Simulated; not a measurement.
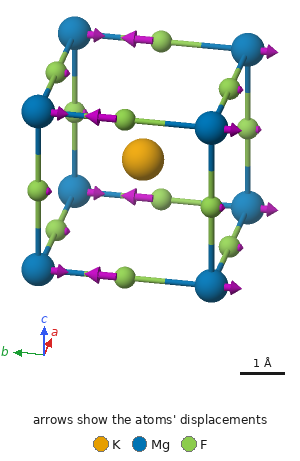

One vibrational mode of a crystal of KMgF3 (a generated structure) at the zone centre. The purple arrows are the displacements of the atoms (eigenvector over the root of the mass), of arbitrary overall length and sign. A ball-and-stick model of the cell of the calculation, seen from a free direction. Only the shorter bonds are drawn.

Method: DFT PBE, scalar-relativistic, plane waves, PAW.

Input
```yaml
crystal:
  lattice:
    - [4.0542200656, 0.0, 0.0]
    - [0.0, 4.0542200656, 0.0]
    - [0.0, 0.0, 4.0542200656]
  atoms:
    - { symbol: K, position: [0.5, 0.5, 0.5] }
    - { symbol: Mg, position: [0.0, 0.0, 0.0] }
    - { symbol: F, position: [0.0, 0.5, 0.0] }
    - { symbol: F, position: [0.5, 0.0, 0.0] }
    - { symbol: F, position: [0.0, 0.0, 0.5] }
basis:
  ecutwfc: 420
kpoints:
  mp_grid: { grid: [6, 6, 6] }
hamiltonian:
  xc: pbe
scf:
  occupations: { method: fixed }
output:
  eigenvalues: true
phonons:
  method: dfpt
  dielectric: true
  rigid_motions: translations
  eigenvectors: true
  qmesh: [2, 2, 2]
  temperatures: { t_max: 1000, t_step: 100 }
  qpath:
    path:
      - [[0.0, 0.0, 0.0], [0.0, 0.5, 0.0], [0.5, 0.5, 0.0], [0.0, 0.0, 0.0], [0.5, 0.5, 0.5], [0.0, 0.5, 0.0]]
      - [[0.5, 0.5, 0.5], [0.5, 0.5, 0.0]]
    npoints: 8
```

Run as
```bash
dft run input.yaml --threads 1 --pin off --max-ram 2560MiB --backend cpu --events-out ev --progress --plain --runs-dir out
```

Frequencies are those without the non-analytic (LO–TO) term.

Describe the mode and give its frequency.

This is the T₁u mode (triply degenerate; one member of the set is drawn) at 12.6 THz, the highest optical level, infrared-active by symmetry. The K atoms hardly move; it stretches short F–Mg bonds (2.03 Å); the kinetic energy is shared as F 74 %, Mg 26 %. Its infrared intensity is 11 (D/Å)²/amu for the set.

The PBE phonon run behind this took 8.4 min of wall time on one thread of Arm Neoverse N1, with a peak memory of 0.79 GiB. The host was shared, and the program was a development build.
